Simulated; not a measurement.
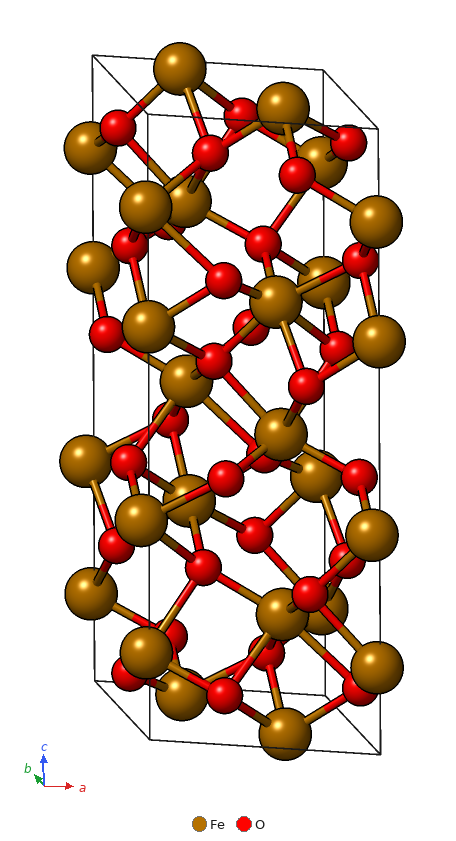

This ball-and-stick model is shown slightly off an axis. One drawn cell (a repeat of the simulation cell) is framed, with atoms on its boundary repeated.

The box has a = 5.058 Å, b = 4.978 Å, c = 13.515 Å, α = 89.17°, β = 89.62°, γ = 120.53°.

The composition is Fe$_{2}$O$_{3}$.

> What is Fe bonded to?

Each Fe has six O at about 1.7 to 2.3 Å. Some metal-metal contacts may not be counted.

> Describe the coordination of O.

Each O has four Fe at about 1.7 to 2.3 Å.

> How do the bonded atoms link up through the crystal?

The bonds build a three-dimensional framework.

The model is a known structure type with the cell strained and the atoms shaken on purpose; its atoms and cell weren't optimised. The program was used for an electronic-structure calculation on it.

At this level of theory the cell isn't at rest (compressed, at 15 GPa), so its distances can differ from those at equilibrium, the more so the softer the solid.

Run time: the run behind this (10 atoms in its input) took 2.4 min on 2 threads (processor not recorded). The program was a development build.
